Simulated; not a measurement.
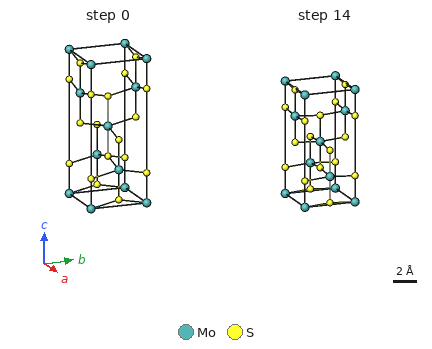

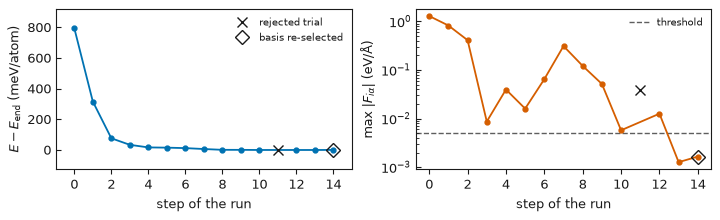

First and last geometry of a relaxation of a crystal of MoS$_{2}$ (built on the anatase type), with the history of the run. Style: ball-and-stick. Shown: the conventional cell (2 times the calculation's cell), slightly off an axis. Lengths and directions refer to the drawn axes.

All numbers below come from DFT, PBE, plane waves, PAW.

Input
```yaml
crystal:
  lattice:
    - [-2.64892838, 2.64892838, 6.6488102338]
    - [2.64892838, -2.64892838, 6.6488102338]
    - [2.64892838, 2.64892838, -6.6488102338]
  atoms:
    - { symbol: Mo, position: [0.75, 0.25, 0.5] }
    - { symbol: Mo, position: [0.0, 0.0, 0.0] }
    - { symbol: S, position: [0.542, 0.042, 0.5] }
    - { symbol: S, position: [0.792, 0.792, 0.0] }
    - { symbol: S, position: [0.208, 0.208, 0.0] }
    - { symbol: S, position: [0.958, 0.458, 0.5] }
kpoints:
  mp_grid: { grid: [6, 6, 6] }
hamiltonian:
  xc: pbe
scf:
  occupations: { method: fermi_dirac, width: 0.02 }
relax:
  f_tol: 0.005
  cell: {}
```

Run as
```bash
dft run input.yaml --threads 2 --pin off --max-ram 29491MiB --backend cpu --events-out ev --progress --plain --runs-dir out
```

**Read the history and describe the run.**

It converged. The largest moves relative to the cell, 0.26 Å, are those of S3, S4, S5 and S6. S3 goes along −c. Mo stays in place. The drawn cell changes as follows: a = b 5.298 → 4.775 Å (−9.9 %), c 13.298 → 10.367 Å (−22.0 %); the volume changes by −36.7 %. Near-neighbour distances that change, for instance: Mo1–S3 2.766 → 2.418 Å, Mo1–S4 2.707 → 2.394 Å. Bond angles that change, for instance: Mo2–S6–Mo2 156.2° → 171.7°, S3–Mo2–S3 156.2° → 171.7°, S3–Mo2–S4 101.9° → 94.2°. The space group stays I4_1/amd (No. 141). The energy falls by 794 meV per atom in 12 accepted moves (14 points after the start). Largest force component: 1.3 eV/Å at the start, 0.0016 eV/Å at the end. The pressure goes from −17.67 to −0.01 GPa. The line search rejected the trial step at point 11 of the run, counted from 0. The SCF was repeated once at an unchanged geometry on a basis and grid sized afresh for the cell, which shifted the energy by 0.5 meV per atom at most.

Time and hardware: the PBE relaxation behind this (6 atoms in its input) took 46 s of wall time on 2 threads of AMD EPYC 7R13 (Zen 3), with a peak memory of 0.66 GiB. The host was shared with other jobs. The program was a development build.
